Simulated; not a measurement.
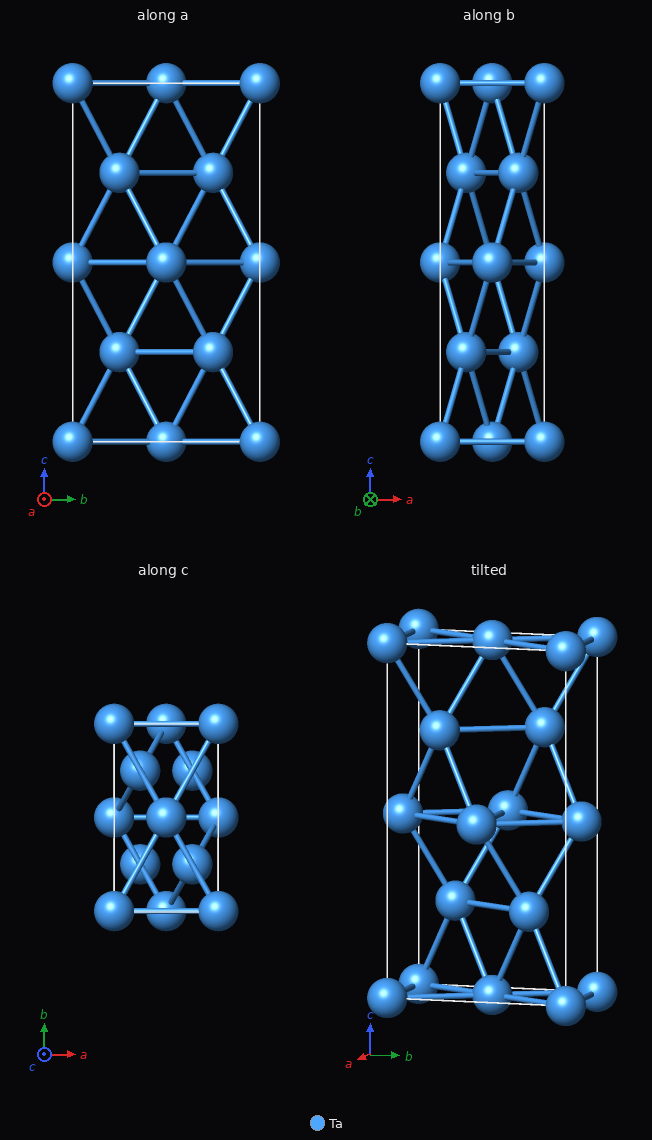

The image is a ball-and-stick drawing of a crystal, viewed along the a axis, along the b axis, along the c axis and slightly off an axis. The box is the conventional unit cell; atoms on or close to its faces, edges and corners are drawn wherever they repeat.

Lattice parameters: a = 2.9095 Å, b = 5.2261 Å, c = 10.0070 Å, α = 90.000°, β = 90.000°, γ = 90.000°.

### Set out the cell and atoms as a CIF in P1 with every atom of the cell.

```cif
data_structure
_symmetry_space_group_name_H-M 'P 1'
_symmetry_Int_Tables_number 1
_cell_length_a 2.9095
_cell_length_b 5.2261
_cell_length_c 10.0070
_cell_angle_alpha 90.000
_cell_angle_beta 90.000
_cell_angle_gamma 90.000
_cell_volume 152.16
loop_
_atom_site_label
_atom_site_type_symbol
_atom_site_fract_x
_atom_site_fract_y
_atom_site_fract_z
_atom_site_occupancy
Ta1 Ta 0.5000 0.5000 0.0000 1
Ta2 Ta 0.7500 0.2500 0.7500 1
Ta3 Ta 0.5000 0.0000 0.5000 1
Ta4 Ta 0.7500 0.7500 0.2500 1
Ta5 Ta 0.0000 0.5000 0.5000 1
Ta6 Ta 0.2500 0.2500 0.2500 1
Ta7 Ta 0.0000 0.0000 0.0000 1
Ta8 Ta 0.2500 0.7500 0.7500 1
```

The cell started as a structure type filled with this element by a generator (whether the element takes this form wasn't checked). Earlier steps of the study may have refined or changed the cell and positions. It was the input of a calculation with the program.

Time and hardware: the RPBE equation of state behind this (2 atoms in its input) took 18 s on 2 threads (processor not recorded). The program was a development build.
